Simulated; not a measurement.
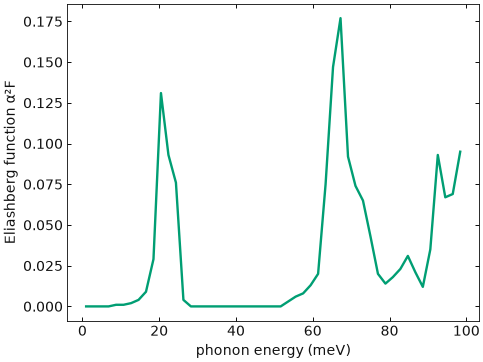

Computed with an electronic-structure code: plane-wave density functional theory, PAW datasets, Methfessel-Paxton smearing 0.2 eV: Eliashberg function alpha2F from a displaced supercell, averaged over each step of the axis. Level: PBE, no spin polarisation.

PAW set soft_2; wave cutoff 420 eV; k mesh 12×12×10; supercell (2, 2, 2); fine mesh 24×24×20.

Cell as given: a = 3.145 Å, b = 3.145 Å, c = 3.487 Å, α = 90.00°, β = 90.00°, γ = 120.00°; 3 atoms.

Eliashberg function α²F against phonon energy for HfB₂, space group P6/mmm (No. 191) (cell built by us, not taken from a database).

The strongest peak lies near 67 meV, with others near 20 and 93 meV; the spectrum ends near 99 meV.

Caveats: no spin-orbit coupling, which matters for these elements; not converged in the fine mesh; small supercell, couplings not converged in it.

The PBE phonon run behind this needed 84 s on 8 threads of Intel Xeon Platinum 8375C (Ice Lake), with a peak memory of 3.3 GiB. The host was shared, and the program was a development build.
